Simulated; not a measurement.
**A series of single points on CdTe**

System: CdTe (F-43m, 2 atoms in the cell).
Method: DFT r2SCAN + D3(BJ) with three-body term, scalar-relativistic, plane waves, PAW, no spin polarisation.

The 7 runs differ only in the geometry, by an even scaling of the cell at fixed fractional positions.

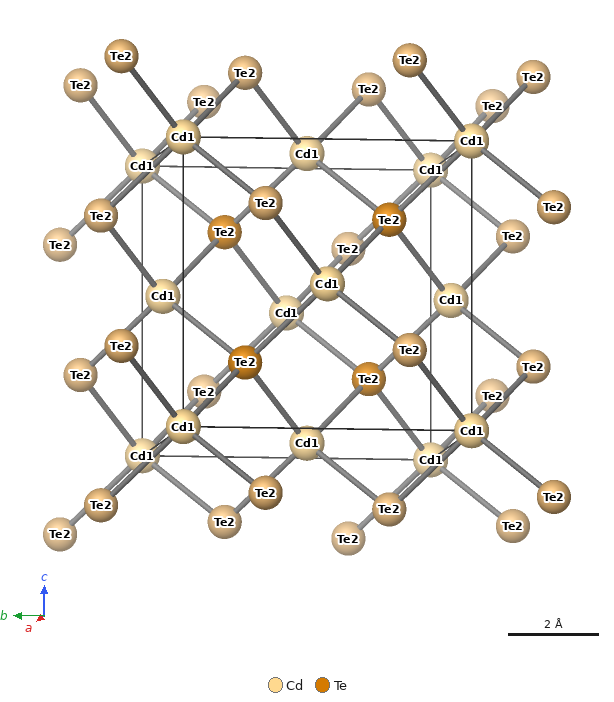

Figure 1. The structure of run 4 (ball-and-stick view of the cell 4 times as large as that of the calculation, set on its symmetry axes, seen at an oblique angle; neighbours outside the cell are drawn fainter; atoms are numbered from 1 in the order of the input). An atom can appear more than once, as a periodic image.

**Input of run 4**
```yaml
crystal:
  lattice:
    - [0.0, 3.2415060269, 3.2415060269]
    - [3.2415060269, 0.0, 3.2415060269]
    - [3.2415060269, 3.2415060269, 0.0]
  atoms:
    - { symbol: Cd, position: [0.0, 0.0, 0.0] }
    - { symbol: Te, position: [0.25, 0.25, 0.25] }
basis:
  ecutwfc: 500
  ecutrho_ratio: 4
kpoints:
  mp_grid: { grid: [6, 6, 6] }
hamiltonian:
  xc: r2scan
  dispersion: d3bjatm
scf:
  occupations: { method: gaussian, width: 0.05 }
output:
  forces: true
  stress: true
  eigenvalues: true
```

Command:
```bash
dft run input.yaml --threads 4 --pin off --max-ram 8192MiB --backend cpu --events-out ev --progress --plain --runs-dir out
```

Lattice vectors (Å) and fractional positions of run 4:
```
   0.000000    3.241506    3.241506
   3.241506    0.000000    3.241506
   3.241506    3.241506    0.000000
Cd  0.000000  0.000000  0.000000
Te  0.250000  0.250000  0.250000
```

Run 5 differs from it as follows:
```diff
-    - [0.0, 3.2415060269, 3.2415060269]
-    - [3.2415060269, 0.0, 3.2415060269]
-    - [3.2415060269, 3.2415060269, 0.0]
+    - [0.0, 3.2634087591, 3.2634087591]
+    - [3.2634087591, 0.0, 3.2634087591]
+    - [3.2634087591, 3.2634087591, 0.0]
```

**Results, with one run withheld**

```tsv
run	volume per atom (Å³)	free energy per atom, from the lowest run given (meV)	pressure (GPa)	gap on the mesh (eV)
1	32.922	12.29	2.59	1.39
2	33.365	6.12	1.89	1.34
3	33.489	4.72	1.70	1.33
4	34.060	0.13	0.89	1.28
5	34.755	?	?	?
6	35.450	0.00	−0.80	1.15
7	36.145	5.04	−1.51	1.08
```

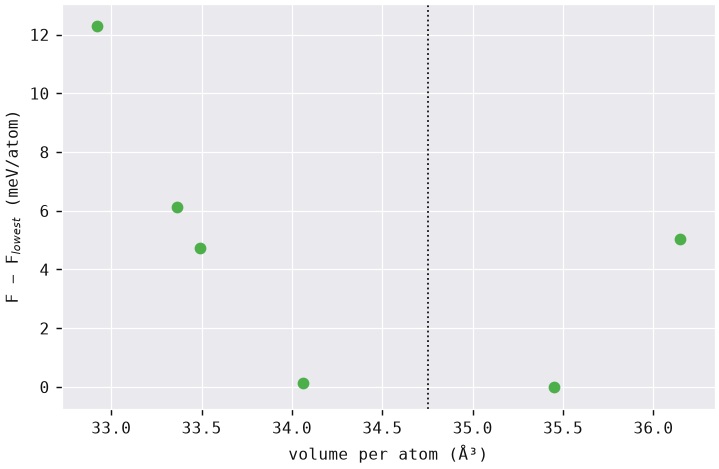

Figure 2. Free energy per atom of the runs given; the dotted line marks run 5.

What should run 5 give?

A cubic polynomial in V^(−2/3) (the Birch–Murnaghan form), fitted to the 6 runs given, misses them by at most 0.01 meV per atom. With x = V^(−2/3) − 0.09490 Å⁻², it reads F = −0.59375 + 2346 x + 1.1778e+06 x² + 3.7081e+06 x³ (meV per atom). At run 5 it gives −1.77 meV per atom, and the run itself gives −1.76. The slope of the fit gives a pressure −dF/dV of 0.00 GPa there, and the run prints 0.00 GPa. The fit has its minimum at 34.754 Å³ per atom, where V d²F/dV² gives 42.2 GPa: the bulk modulus at this level, since symmetry fixes the shape and the positions. The gap on the mesh goes, without turning, from 1.39 eV in run 1 to 1.08 eV in run 7; run 5 has 1.21 eV. These are gaps of this functional on this mesh, which can miss the band edges; they aren't the measured gap.

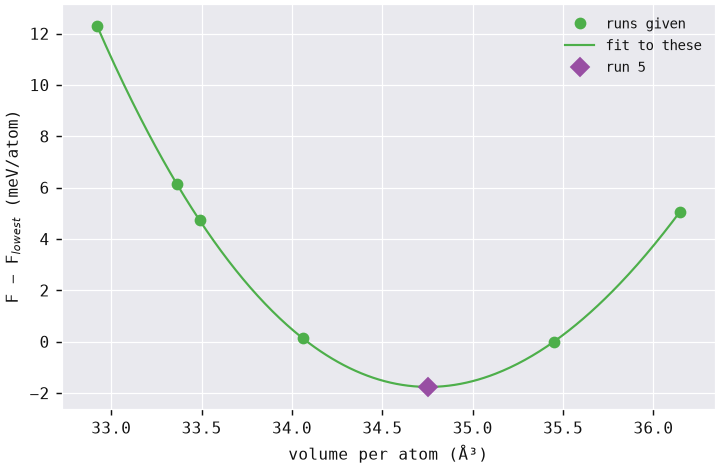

Figure 3. The fit and the withheld run.

**Output, shortened to warnings, some set-up lines, iterations and results (run 5)**
```
Basis set: ecut = 500 eV, 1807 PW (Γ), exchange–correlation on 144×144×144 points (64 copies of the dense FFT grid, shifted against one another)
Symmetry: 24 space group operations
k-points: 16 of 216 (time reversal used)
Initial density: superposition of atomic densities (neutral atoms: chi_scale 0, normalization atom), corrected by the library's trained network
[...]
SCF iter   1: F=—  HF=-15264.421454 eV  |F-HF|=—  |Δ(HF+E_count)|=         —  Δρ=4.43e-3  dr2=8.34e-3  dr2_τ=1.07e-2  ethr=1.77e-3  ⟨swp⟩=6.1  Hψ=1671  notcnv=0
SCF iter   2: F=—  HF=-15264.427495 eV  |F-HF|=—  |Δ(HF+E_count)|=   6.04e-3  Δρ=2.25e-3  dr2=1.50e-3  dr2_τ=3.34e-4  ethr=2.32e-5  ⟨swp⟩=2.8  Hψ=817  notcnv=0
SCF iter   3: F=—  HF=-15264.428101 eV  |F-HF|=—  |Δ(HF+E_count)|=   6.07e-4  Δρ=1.03e-3  dr2=3.56e-4  dr2_τ=4.42e-5  ethr=4.17e-6  ⟨swp⟩=2.0  Hψ=479  notcnv=0
SCF iter   4: F=—  HF=-15264.428287 eV  |F-HF|=—  |Δ(HF+E_count)|=   1.86e-4  Δρ=9.22e-5  dr2=5.03e-6  dr2_τ=3.07e-7  ethr=9.89e-7  ⟨swp⟩=2.0  Hψ=640  notcnv=0
SCF iter   5: F=—  HF=-15264.428271 eV  |F-HF|=—  |Δ(HF+E_count)|=   1.57e-5  Δρ=2.69e-5  dr2=2.16e-7  dr2_τ=1.96e-8  ethr=1.40e-8  ⟨swp⟩=2.1  Hψ=609  notcnv=0
SCF iter   6: F=-15264.428271 eV  HF=-15264.428271 eV  |F-HF|=6.92e-9  |Δ(HF+E_count)|=   1.93e-7  Δρ=5.77e-6  dr2=8.05e-9  dr2_τ=9.84e-10  ethr=2.78e-10  ⟨swp⟩=6.9  Hψ=1568  …
SCF 1 converged in 6 iterations: F = -15264.428271 eV  dr2 = 8.05e-9
SCF converged after 6 iterations
Free energy (F): -15264.428271 eV
Harris-Foulkes:  -15264.428271 eV  (|F-HF|=6.92e-9)
Internal energy: -15264.428271 eV  (E = F + TS)
E sigma→0 (E₀):  -15264.428271 eV
Fermi energy:    7.520366 eV
--- Per-component energies (eV) ---
  E_band       = -835.908523
  E_kinetic    = 685.549068
  E_local      = -5467.722130  (includes V_loc(G=0)·N_el)
  E_nonlocal   = -275.681541
  E_hartree    = 2754.327081
  E_xc         = -283.390381
  E_vxc        = -357.514791  (∫ρ·V_xc dr)
  E_paw        = -8792.973775  (= ΣΔE_a)
  E_vpaw       = -953.418802  (= ΣTr[D̂ρ^β])
  E_aug_tail   = -0.000032  (compensation charges beyond the density's cutoff)
  E_vtau       = 24.226235  (kinetic-family band-sum trace: ∫τ·v_τ [+ j·A + Jᵃ·Aᵃ] dr)
  E_ewald      = -3883.962943
  E_disp       = -0.293702  (pairwise vdW)
  E_core_change = -0.279915  (= ΣΔE_core)
  E_smearing   = -0.000000  (= −TS)
  E_closure    = -0.000000  (closes the sum)
  Σ components = -15264.428271   (vs F -15264.428271, Δ=0.00e0)
--- Forces (eV/Å), atoms counted from 1 ---
  atom   1  Cd     0.00000000    -0.00000000     0.00000000
  atom   2  Te    -0.00000000    -0.00000000    -0.00000000
  max |Σ_I F_I| component: 1.25e-16 eV/Å
--- Stress (GPa, compression-positive) ---
       -0.000761       0.000000      -0.000000
       -0.000000      -0.000761       0.000000
        0.000000       0.000000      -0.000761
  P = ⅓ Tr σ = -0.0008 GPa (-0.008 kbar)
```

Cost: 7 timed runs behind this (inputs of 2 atoms) needed 2 to 2.1 s of wall time each (median 2 s), on 4 threads of Arm Neoverse V1. The hosts were shared, and the program was a development build.
